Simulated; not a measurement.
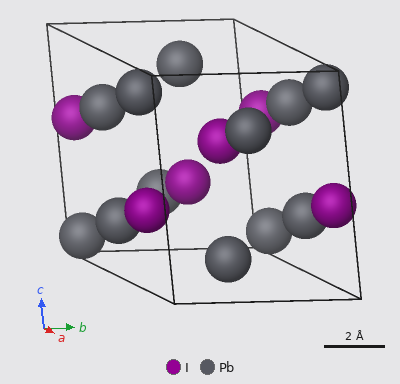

A spheres-only rendering, viewed slightly off an axis. The frame is the conventional unit cell; atoms at its boundary are shown with their periodic copies. Cell: a = 15.99 Å, b = 6.48 Å, c = 8.16 Å, α = 90.00°, β = 115.10°, γ = 90.00°.

The picture shows a generated cell, made by putting these elements into a known structure type (the compound may or may not exist in this form); the geometry isn't optimised. An electronic-structure calculation with the program was run on it.

> Characterise what is shown.

It has the composition Pb₂I. The structure has C2/m (No. 12) symmetry and a base-centred monoclinic lattice. Content of the cell: 8 Pb, 4 I (Z = 4).

The calculation used DFT, PAW plane waves, r2SCAN, spin-orbit, with a 500 eV plane-wave basis, k-points about 0.27 Å⁻¹ apart, Fermi-Dirac smearing of 0.1 eV, no moments seeded, so the run stays non-magnetic, spinor wavefunctions.

> What is the band gap, if any?

No gap: in this calculation bands cross the Fermi level.

> What charge does Bader's analysis assign to each element?

Pb +0.27 to +0.39 e; I -0.66 e.

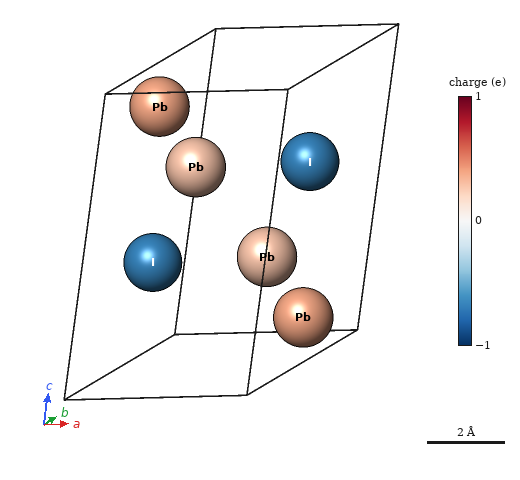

The atoms coloured by those charges. The run's cell of 6 atoms is drawn, so axes and origin can differ from the first picture.

> Is the structure in equilibrium?

No. The largest force is 0.73 eV/Å, on Pb. The pressure is -3.7 GPa, so the cell would contract.

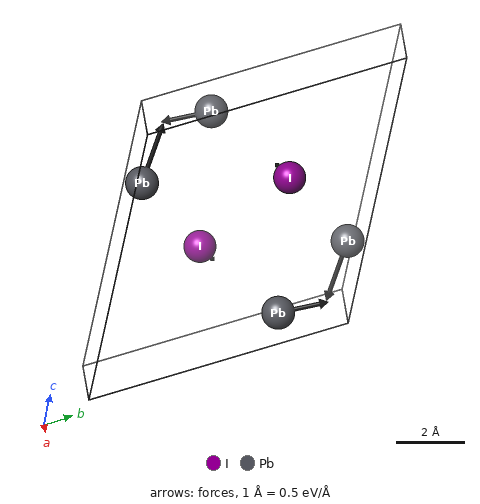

The forces as arrows. The run's cell of 6 atoms is drawn, so axes and origin can differ from the first picture.

Run time: the run behind this (6 atoms in its input) took 7.4 min of wall time on 2 threads (processor not recorded). Launch command: `dft run input.yaml --threads 2 --pin off --max-ram 5120MiB --backend cpu --events-out ev --progress --plain --runs-dir out`. The program was a development build.
